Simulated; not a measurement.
Input structure:

```yaml
crystal:
  lattice:
    - [4.52799, 0.00000, 0.00000]
    - [0.00000, 4.52799, 0.00000]
    - [0.00000, 0.00000, 4.52799]
  atoms:
    - { symbol: Cu, position: [0.50000, 0.50000, 0.50000] }
    - { symbol: Cu, position: [0.00000, 0.00000, 0.00000] }
    - { symbol: Cu, position: [0.25000, 0.00000, 0.50000] }
    - { symbol: Cu, position: [0.50000, 0.25000, 0.00000] }
    - { symbol: Cu, position: [0.50000, 0.75000, 0.00000] }
    - { symbol: Cu, position: [0.75000, 0.00000, 0.50000] }
    - { symbol: Cu, position: [0.00000, 0.50000, 0.75000] }
    - { symbol: Cu, position: [0.00000, 0.50000, 0.25000] }
```

Q: Work out the structure from the coordinates.

A: The element is copper. Space group Pm-3n (No. 223), lattice primitive cubic. In terms of structure types, this is β-tungsten (A15) type. The cell holds eight atoms. Taking every contact within bonding distance, one finds Cu 6 to 12 (mean 7.5). Some metal-metal contacts may not be counted.

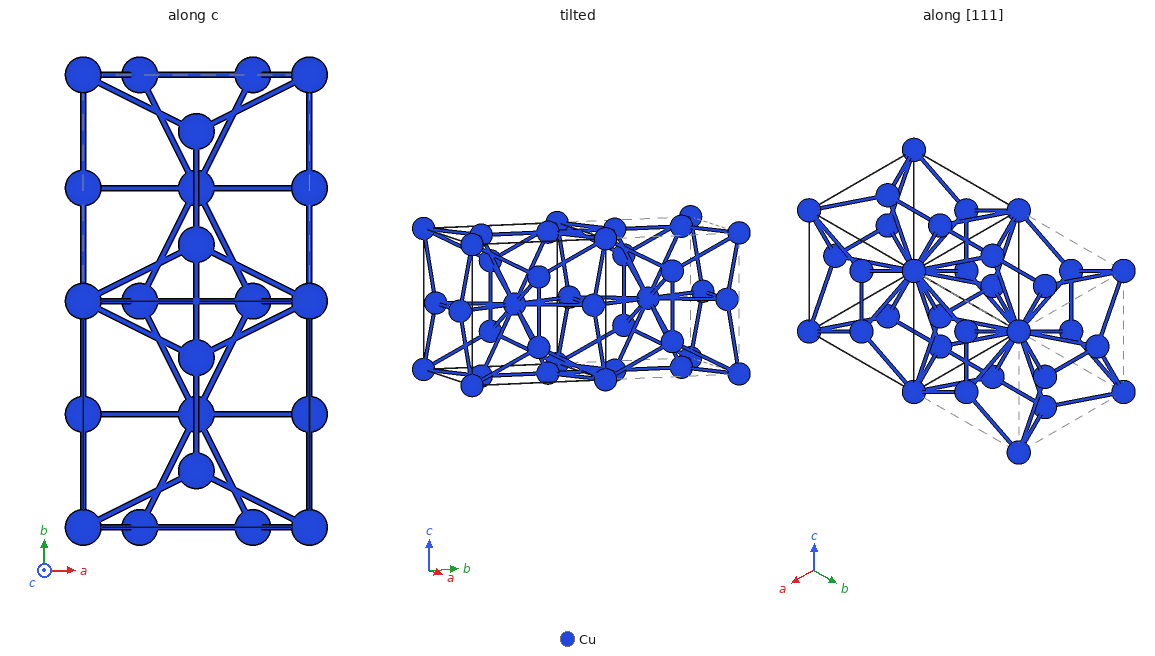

Crystal structure, ball-and-stick style, seen along the c axis, slightly off an axis and along [111]. Shown are 1×2×1 repeats of the conventional unit cell, one of them outlined in solid lines. Colours: copper blue.

The initial geometry was a textbook structure type filled with this element (whether it is the usual form wasn't checked). It is drawn as it came out of a relaxation with DFT PBEsol, scalar-relativistic, plane waves, PAW.

Cost: the PBEsol cell relaxation behind this (8 atoms in its input) took 63 s (wall time) on one thread (processor not recorded). The program was a development build.
